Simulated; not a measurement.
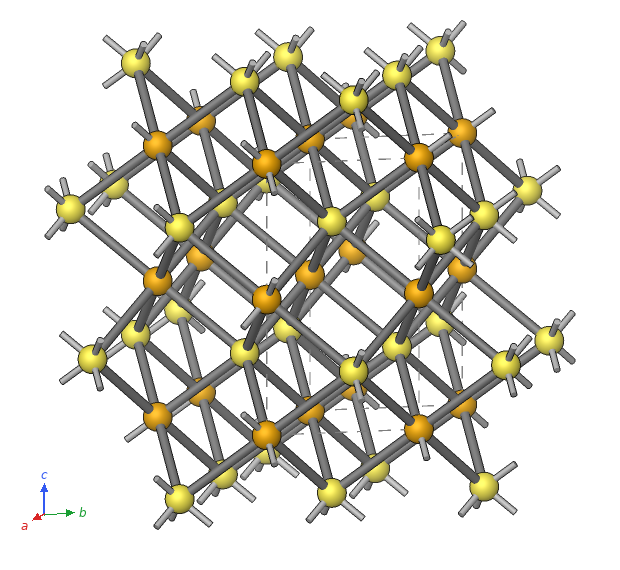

The picture shows a finite piece of the underlying net of a crystal structure, nodes on the atoms' positions. Nodes are coloured by topological kind. Edges to nodes outside the piece are drawn as stubs.

> Describe the net.

A binodal (6,6)-connected, three-periodic net. It is the nia net, known from NiAs.

> Give point symbol and coordination sequence of each kind of node.

6-connected node: 4^9.6^6, sequence 6, 18, 42, 74, 114, 162; 6-connected node: 4^12.6^3, sequence 6, 20, 42, 74, 114, 164.

Origin of the net. The compound is HgTe (space group P6_3/mmc, No. 194), taken as coordinates from a relaxation with the program, DFT, PBE, plane waves, PAW; the starting structure was generated, so it need not be a known form of this composition. Bonds are taken as Hg–Te below 3.5 Å. Simplification: prune 0- and 1-connected atoms, fold 2-connected ones into links. Te is a 6-connected node; Hg is a 6-connected node, in the ratio 1:1.

Cost: the PBE relaxation behind this (4 atoms in its input) took 1.9 min on 2 threads (processor not recorded). The command was `dft run input.yaml --threads 2 --pin off --max-ram 2211MiB --backend cpu --events-out ev --progress --plain --runs-dir out`. The program was a development build.
